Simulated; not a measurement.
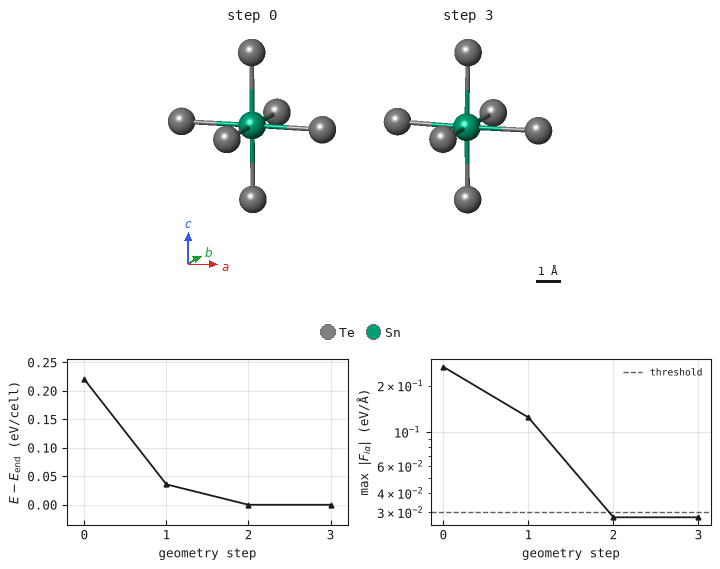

First and last geometry of a relaxation of a defect cell of composition Te32Sn31 (cell charge +1), with the history of the run. A ball-and-stick model of the atoms within 4.2 Å of the atom that moves most (axes of the cell of the calculation), seen slightly off an axis.

These are results of DFT, PBEsol, PAW, plane waves, not measurements. Set-up: plane-wave cutoff 420 eV; k-point mesh 1 × 1 × 1; mesh shifted by (0.25, 0.25, 0.25); collinear spin; atoms relaxed in a fixed cell; force threshold 0.03 eV/Å; at most 80 steps.

> What do the curves and the structures tell?

It converged. The largest move is that of a Sn atom, 0.10 Å along [−2 0 −3]. By element the largest moves are Sn 0.10 Å, Te 0.06 Å. The cell stays as it was. Among the contacts that change: Sn–Te 3.103 → 3.192 Å, Sn–Te 3.171 → 3.094 Å, Sn–Te 3.139 → 3.093 Å, Sn–Te 3.124 → 3.139 Å. Bond angles that change, for instance: Te–Sn–Te 90.5° → 88.1°, Te–Sn–Te 91.3° → 89.1°. After 3 geometry steps the energy has fallen by 0.220 eV per cell of the calculation. The largest force component goes from 0.27 to 0.028 eV/Å. The program noted that the starting moments weren't kept. The run took 16 s on 1 × NVIDIA GB300 Max-Q with 8 threads of Arm Neoverse-V2, peak memory 2.6 GiB.

Limits of the set-up: the cell is charged, on a uniform background, and energies carry no finite-size correction.
